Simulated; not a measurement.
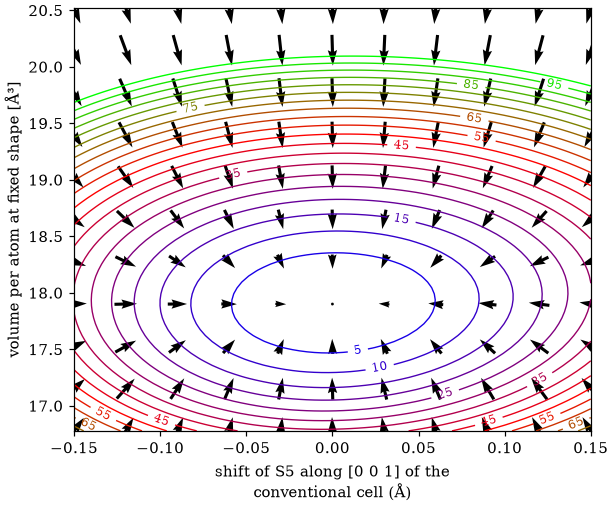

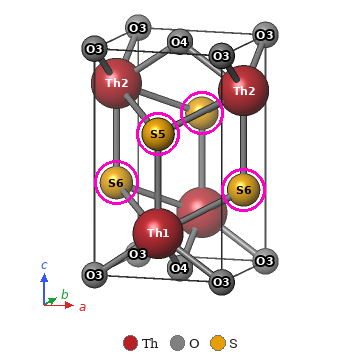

Energy landscape of ThSO (P4/nmm, No. 129; 6 atoms in the cell). 
- The energy is mapped over a free internal coordinate and the cell.
- The first coordinate is: shift of S5 along [0 0 1] of the conventional cell, Cartesian (0 0 1), its symmetry partners moved as symmetry demands (measured in the relaxed cell); the second: volume per atom at fixed shape.
- Nothing is relaxed (all other coordinates fixed).
- The scan uses an 11 × 11 grid.
- Points are written as (first, second).
- Energies are in meV/atom, from the lowest grid point.
- Theory: DFT PBE, scalar-relativistic, plane waves, PAW. Settings: cutoff 420 eV, k-mesh 8×8×4 in the order of the run's cell vectors, gaussian smearing 0.05 eV, no spin polarisation.

Drawn: contour lines labelled in meV/atom (none above 100), arrows along the force (downhill), their lengths compressed. Between grid points the surface is interpolated. The second picture is the structure at the lowest point

Describe this landscape.

The lowest grid point is at (0.00 Å, 17.900 Å³). No other kind of well shows on this grid. The highest grid point, (−0.15 Å, 20.520 Å³), lies 167 meV/atom above the lowest. Round the minimum the two coordinates are nearly uncoupled. The gap on the k-mesh is 1.1 eV at the lowest point and runs from 0.7 to 1.4 eV over the map.

Grid values (meV/atom):

```csv
"second ↓, first →",−0.15,−0.12,−0.09,−0.06,−0.03,0.00,0.03,0.06,0.09,0.12,0.15
20.520,167,157,149,143,139,138,138,140,143,149,156
20.146,135,124,116,110,106,104,105,107,111,116,124
19.771,106,95,87,80,77,75,75,78,82,88,96
19.397,81,70,61,55,51,50,50,53,57,64,72
19.023,61,50,41,34,30,29,30,32,37,44,53
18.649,47,34,25,19,15,13,14,17,23,30,39
18.275,37,25,15,9,5,3,5,8,14,22,32
17.900,35,22,12,5,1,0,1,5,11,20,30
17.526,39,26,16,9,5,4,5,9,16,25,36
17.152,52,38,27,20,16,15,17,22,29,38,50
16.778,73,59,48,41,37,36,38,43,50,61,73
```

Each point was launched as `dft run input.yaml --threads 4 --pin off --max-ram 10240MiB --backend cpu --events-out ev --progress --plain --runs-dir out`. The whole map (121 points run) took 5.9 min on 4 threads of Arm Neoverse V1, with other jobs on the host.
